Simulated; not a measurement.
CoSb2O4

Input

```
crystal:
  lattice:
    - [0.0, 3.3804657709, 5.3188783581]
    - [3.0157555739, 0.0, 5.3188783581]
    - [3.0157555739, 3.3804657709, 0.0]
  atoms:
    - { symbol: Co, position: [0.5, 0.5, 0.5], spin: 1.27 }
    - { symbol: Sb, position: [0.75, 0.75, 0.75] }
    - { symbol: Sb, position: [0.25, 0.25, 0.25] }
    - { symbol: O, position: [0.1604733386, 0.5959155271, 0.8395266614] }
    - { symbol: O, position: [0.5959155271, 0.1604733386, 0.4040844729] }
    - { symbol: O, position: [0.4040844729, 0.8395266614, 0.5959155271] }
    - { symbol: O, position: [0.8395266614, 0.4040844729, 0.1604733386] }
basis:
  ecutwfc: 420
kpoints:
  mp_grid: { grid: [8, 8, 8] }
hamiltonian:
  xc: pbe
scf:
  occupations: { method: gaussian, width: 0.1 }
output:
  forces: true
  stress: true
  eigenvalues: true
  populations: true
  write_density: true
  write_potential: true
  elf: true
  volumetric_format: npy
magnetization:
  spin_polarized: true
relax:
  adjacent_minimum: "off"
  f_tol: 0.001
  max_steps: 60
  cell: { stress_tol: 0.01 }
```

Run with:

```sh
dft run input.yaml --threads 3 --pin off --max-ram 7680MiB --backend cpu --events-out ev --progress --plain --runs-dir out
```

Below, planes, directions and counts refer to the conventional cell (a = 6.03 Å, b = 6.76 Å, c = 10.64 Å, α = 90.00°, β = 90.00°, γ = 90.00°).

The fields are those of the relaxed geometry.

Space group Fmmm; a generated structure, not necessarily the stable one; spin-polarised.

Level of theory: DFT PBE, scalar-relativistic, plane waves, PAW.

In a PAW calculation such maps are meaningful between the atoms, not at the nuclei.

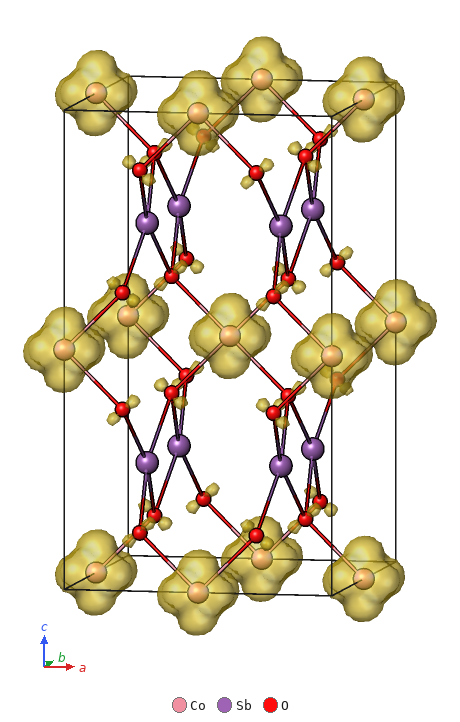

Figure 1. Isosurface of the magnetisation density (up minus down) at +0.08 e/Å³ (yellow), seen slightly off an axis. Sticks mark near contacts.

**Which atoms carry the moments, and with what signs?**

The spin density sits on Co: +1.2 μB (×4) in one cell of 28 atoms: parallel moments, as they must be, since the calculation's own cell holds one magnetic site. The cell of the calculation (7 atoms) carries 1.4 μB of net spin moment.

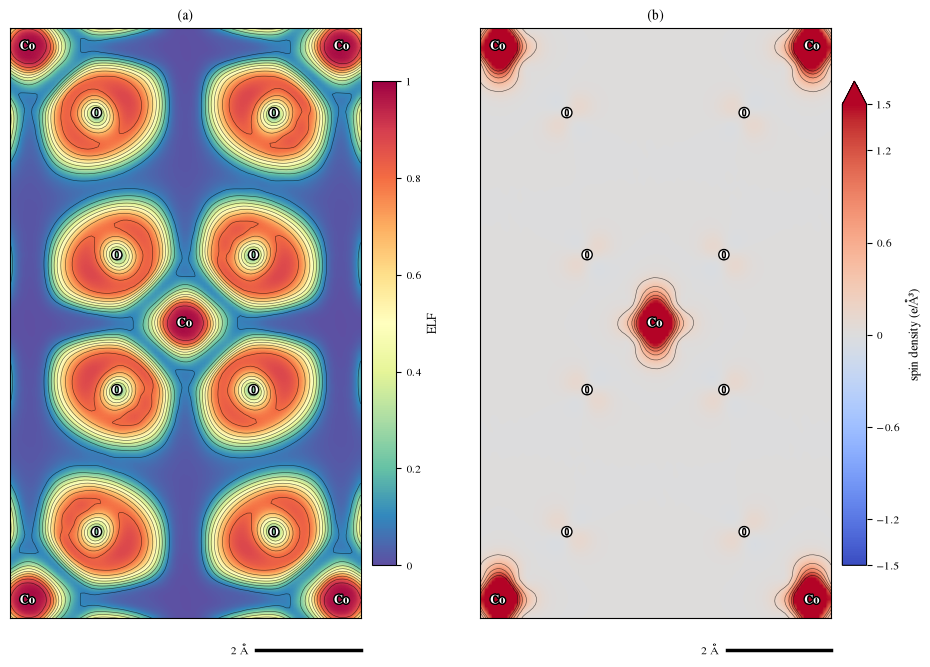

Figure 2. (a) electron localisation function; (b) magnetisation density (up minus down) on the (010) plane of the conventional cell.

**Read the bonding off the picture.**

The plane passes through Co and O nuclei.
Co–O (1.84 Å): the ELF peaks at about 0.85 in the valence shell of O, 0.6 Å from its nucleus, and is about 0.25 at the midpoint; no shared electron pair shows on this line.
The features right at Co lie inside the PAW spheres, where the map follows smoothed inner orbitals and isn't to be read closely.

**Does the calculation give a band gap?**

It has no gap at the Fermi level in this calculation; for some compounds with open d or f shells that is a failure of the functional, or of the magnetic order tried, and not a property.

Cost: the PBE cell relaxation behind this (7 atoms in its input) took 93 s of wall time on 3 threads of Arm Neoverse V1, with a peak memory of 0.9 GiB. The host was shared with other jobs. The program was a development build.
